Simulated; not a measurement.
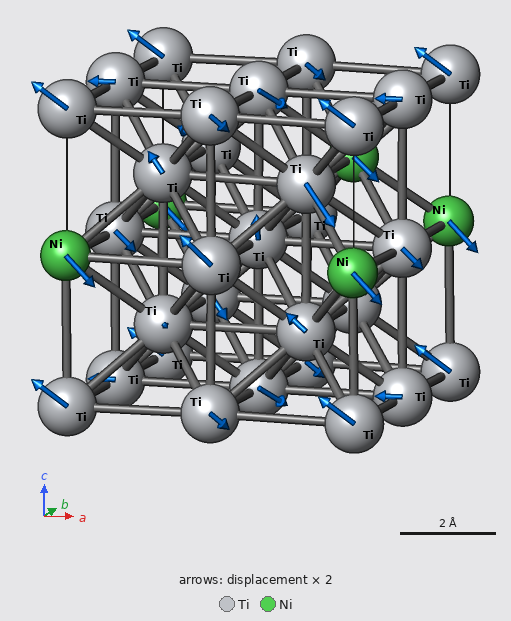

A relaxation of a crystal of Ti₇Ni (a generated structure, set up in P1) (coarse preliminary run). The starting structure is drawn; blue arrows show the displacements (the part carried along by the change of the cell is left out), 2 times their true length.

Style: ball-and-stick. Shown: the cell of the calculation, slightly off an axis.

Case: elements placed on the bcc lattice at random.

These are results of an electronic-structure code, DFT PBEsol, scalar-relativistic, plane waves, PAW, not measurements. Set-up: plane-wave cutoff 420 eV; k-point mesh 2 × 2 × 2; occupations gaussian; smearing width 0.1 eV; mesh shifted by (0.5, 0.5, 0.5); collinear spin; cell and atoms relaxed; force threshold 0.04 eV/Å; at most 50 steps.

Q: Which element moves most?

A: Titanium: up to 0.66 Å, against 0.47 Å for nickel.

Q: What happened in the run?

A: The atom that moves furthest relative to the cell is a Ti atom (0.66 Å along [1 −1 −1]). By element the largest moves are Ti 0.66 Å, Ni 0.47 Å. The volume changes by −5.2 %, with a 6.426 → 6.590 Å (+2.5 %), b 6.426 → 5.817 Å (−9.5 %), c 6.426 → 6.588 Å (+2.5 %), α 90.0° → 87.7°, β 90.0° → 94.2°, γ 90.0° → 92.3°. Near-neighbour distances that change, for instance: Ti–Ti 4.493 → 3.519 Å, Ti–Ti 3.206 → 4.006 Å, Ti–Ti 3.247 → 4.002 Å, Ti–Ti 2.807 → 3.492 Å. New near contacts form, among them: Ni–Ti (3.18 → 2.61 Å), Ni–Ti (3.20 → 2.58 Å). The space group, which depends on the tolerance, stays P1 (No. 1). After 14 accepted moves (16 points after the start) the energy has fallen by 107 meV per atom. The largest force component goes from 0.47 to 0.036 eV/Å. Pressure: −7.09 GPa at the start and 0.02 GPa at the end. The line search rejected the trial step at point 14 of the run, counted from 0. At 1 point the geometry stayed and the basis and grid were re-selected for the new cell (energy shift of 0.1 meV per atom at most each time). The program noted that the starting moments weren't kept. The run may lie on a higher electronic state than the lowest, so the end point isn't shown to be the ground-state structure.

Limits of the set-up: the k-point mesh may be coarse for a cell with partly filled bands.

The PBEsol cell relaxation behind this (16 atoms in its input) needed 7.1 min of wall time on 4 threads of Intel Xeon Platinum 8375C (Ice Lake), with a peak memory of 1.1 GiB. The command was `dft run input.yaml --threads 4 --pin off --max-ram 9216MiB --backend cpu --events-out ev --progress --plain --runs-dir out`. The host was shared, and the program was a development build.
